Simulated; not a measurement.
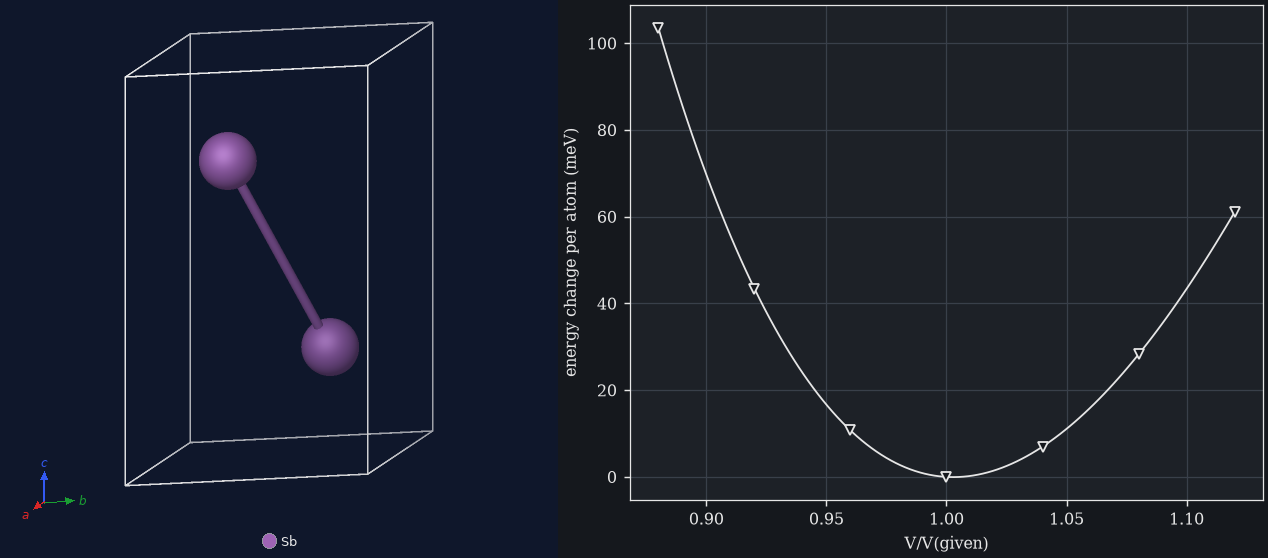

The picture above shows the energy change per atom against V/V(given) for Sb, space group P6_3/mmc (No. 194). The conventional cell is drawn beside the plot.

The given structure:
```cif
data_structure
_symmetry_space_group_name_H-M 'P 1'
_symmetry_Int_Tables_number 1
_cell_length_a 3.3151
_cell_length_b 3.3151
_cell_length_c 5.4818
_cell_angle_alpha 90.000
_cell_angle_beta 90.000
_cell_angle_gamma 120.000
_cell_volume 52.17
loop_
_atom_site_label
_atom_site_type_symbol
_atom_site_fract_x
_atom_site_fract_y
_atom_site_fract_z
_atom_site_occupancy
Sb1 Sb 0.33333 0.66667 0.25000 1
Sb2 Sb 0.66667 0.33333 0.75000 1
```

How it was computed, with an electronic-structure code: plane-wave DFT, scalar-relativistic PAW made under PBE with cores redone for the functional, no dispersion; the given relaxed cell is scaled uniformly, energy at zero smearing counts from the unscaled cell, pressure at the given Fermi-Dirac smearing is positive in compression. Level: PBEsol, no spin polarisation.

wave cutoff 420 eV; smearing width 0.1 eV; k mesh 12×12×7.

V(given) is 26.09 Å³/atom.

This calculation gives: equilibrium volume 26.16 Å³/atom and bulk modulus 66.9 GPa.

Now the level changes from PBEsol to RPBE, each curve being scaled from that level's own relaxed cell. What happens?

The equilibrium volume rises from 26.16 to 28.11 Å³/atom (+7.5 %) and the bulk modulus falls from 66.9 to 54.4 GPa (−19 %).

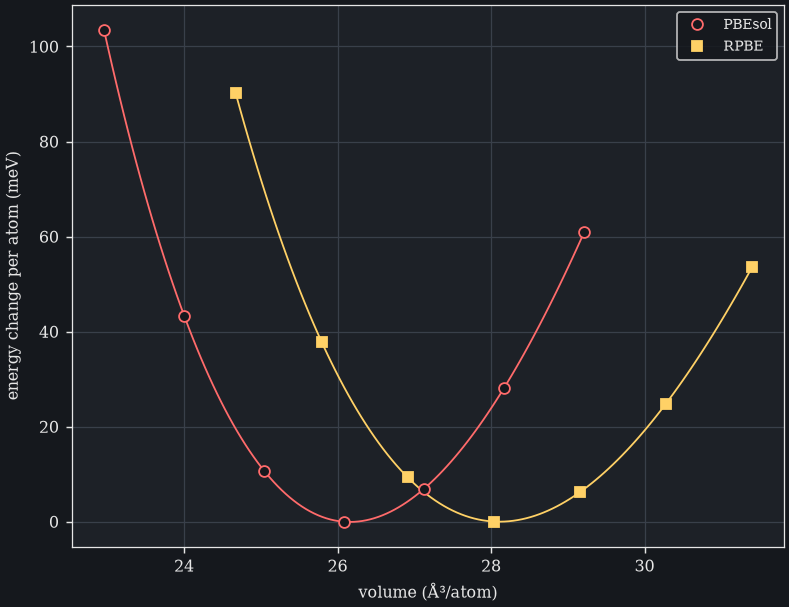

The two results together.

V0 and the bulk modulus come from third-order Birch–Murnaghan fits.

Wall times with 2 atoms in the input: RPBE equation of state (7 runs), 1.8 to 2.9 s each on 2 threads of Arm Neoverse V1; PBEsol equation of state (7 runs), 2 to 3.2 s each on 2 threads (processor not recorded). The times give a sense of scale, and aren't a controlled comparison. Some hosts were shared, and the program was a development build.
